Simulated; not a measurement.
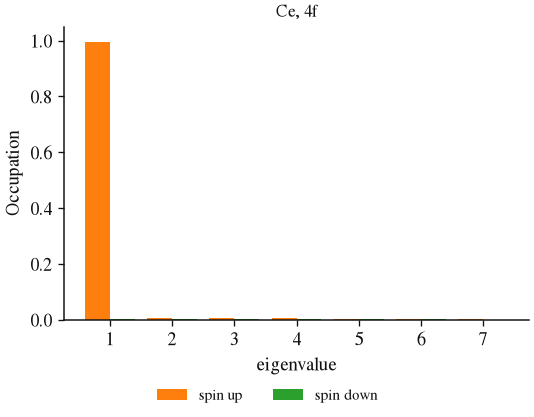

Eigenvalues of the local occupation matrix of the f shell (Löwdin-orthogonalised atomic projectors). System: CeMg, space group Pm-3m, 2 atoms in the cell, CsCl type. Computed with an electronic-structure code: DFT PBE+U, scalar-relativistic, plane waves, PAW, Ueff = 5 eV on Ce f, spin-polarised, 4×4×4 k mesh, 420 eV cutoff, Gaussian smearing of 0.05 eV.

Counting eigenvalues over 0.6 as filled, Ce has 1 filled f state (f¹), 1 up and 0 down; the eigenvalues sum to 1.0.

The run may have settled in a state above the lowest, so this need not be the ground state. The k mesh is coarse for this system.

Run time: the PBE+U single point behind this (2 atoms in its input) took 6.8 s of wall time on 2 threads of Arm Neoverse V1, with a peak memory of 0.36 GiB. The host was shared with other jobs. The program was a development build.
